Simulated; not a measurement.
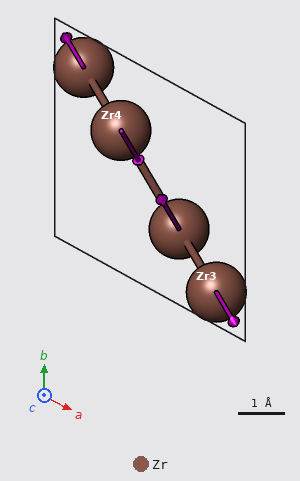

This is a relaxation of solid Zr (built on the alpha-gallium_64 type) (coarse preliminary run). The starting structure is drawn; purple arrows show the displacements (the part carried along by the change of the cell is left out), magnified 5 times.

The picture is a ball-and-stick view of the cell of the calculation, seen along the c axis.

Case: alpha-gallium type (Cmce, No. 64).

The calculation used DFT PBE, scalar-relativistic, plane waves, PAW. (plane-wave cutoff 420 eV; k-point mesh 4 × 4 × 4; occupations gaussian; smearing width 0.1 eV; no spin polarisation; cell and atoms relaxed; force threshold 0.04 eV/Å; at most 70 steps)

> What did the optimiser do to the structure, and how much energy did it gain?

The largest moves relative to the cell, 0.32 Å, are those of Zr atoms. The drawn cell changes as follows: a = b 4.808 → 6.001 Å (+24.8 %), c 4.893 → 3.317 Å (−32.2 %), γ 118.9° → 127.5°; the volume changes by −4.3 %. Near-neighbour distances that change, for instance: Zr–Zr 4.893 → 3.317 Å, Zr–Zr 4.038 → 3.130 Å, Zr–Zr 3.028 → 3.617 Å, Zr–Zr 2.640 → 2.925 Å. New near contacts form: Zr–Zr (4.04 → 3.13 Å). Bond angles that change, for instance: Zr–Zr–Zr 113.1° → 68.0°, Zr–Zr–Zr 106.5° → 146.0°, Zr–Zr–Zr 118.2° → 107.2°. The space group (tolerance 0.01 Å) goes from Cmce (No. 64) to Fmmm (No. 69). The energy falls by 3.797 eV per cell of the calculation in 21 accepted moves (24 points after the start). Largest force component: 0.26 eV/Å at the start, 0.0016 eV/Å at the end. Pressure: 5.75 GPa at the start and −0.03 GPa at the end. The line search rejected the trial step at point 17 of the run, counted from 0. The SCF was repeated twice at an unchanged geometry on a basis and grid sized afresh for the cell, which shifted the energy by 47.6 meV per cell of the calculation at most. The run took of the order of 2.2 core-minutes on a shared host.
